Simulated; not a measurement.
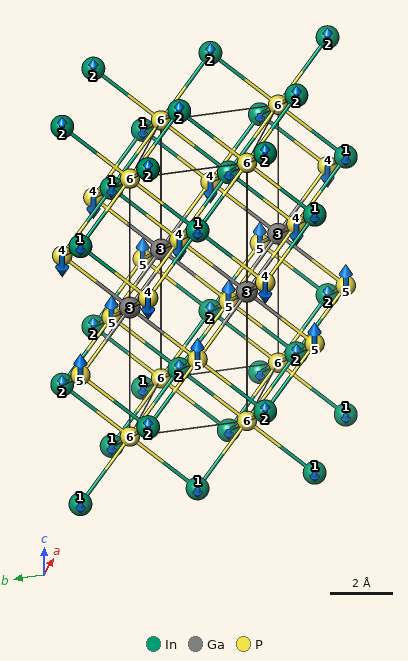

A relaxation of a crystal of In2GaP3 (a generated structure, set up in P-3m1) (coarse preliminary run). The starting structure is drawn; blue arrows show the displacements (the part carried along by the change of the cell is left out), 5 times their true length.

The picture is a ball-and-stick view of the cell of the calculation, seen from a free direction.

Computed with DFT PBE, scalar-relativistic, plane waves, PAW. Set-up: plane-wave cutoff 420 eV; k-point mesh 6 × 6 × 2; occupations gaussian; smearing width 0.1 eV; no spin polarisation; cell and atoms relaxed; force threshold 0.04 eV/Å; at most 70 steps.

Which element moves most?

Answer. Phosphorus: up to 0.16 Å, against 0.07 Å for indium.

Describe the change and its energy.

Answer. The largest moves relative to the cell, 0.16 Å, are those of P4 and P5. P4 goes along −c. Largest moves by element: P 0.16 Å, In 0.07 Å. Ga stays in place. The volume changes by −8.1 %, with a = b 3.939 → 3.807 Å (−3.4 %), c 9.649 → 9.491 Å (−1.6 %). Some distances before and after: Ga3–P4 2.785 → 2.616 Å, In1–P6 2.785 → 2.750 Å, In1–P4 2.785 → 2.763 Å. Among the angles between lasting bonds that change: In1–P4–Ga3 180.0° → 175.5°, P4–Ga3–P4 90.0° → 93.4°, P4–Ga3–P5 90.0° → 86.6°. The space group stays P-3m1 (No. 164). After 3 accepted moves (4 points after the start) the energy has fallen by 0.310 eV per cell of the calculation. Largest force component: 0.57 eV/Å at the start, 0.023 eV/Å at the end. Pressure: −4.69 GPa at the start and −0.07 GPa at the end. The SCF was repeated once at an unchanged geometry on a basis and grid sized afresh for the cell, which shifted the energy by 2.5 meV per cell of the calculation at most.

The PBE cell relaxation behind this (6 atoms in its input) took 51 s on one thread of Intel Xeon at 2.5 GHz (Skylake/Cascade Lake), with a peak memory of 0.44 GiB. Launch command: `dft run input.yaml --threads 1 --pin off --max-ram 2560MiB --backend cpu --events-out ev --progress --plain --runs-dir out`. The host was shared, and the program was a development build.
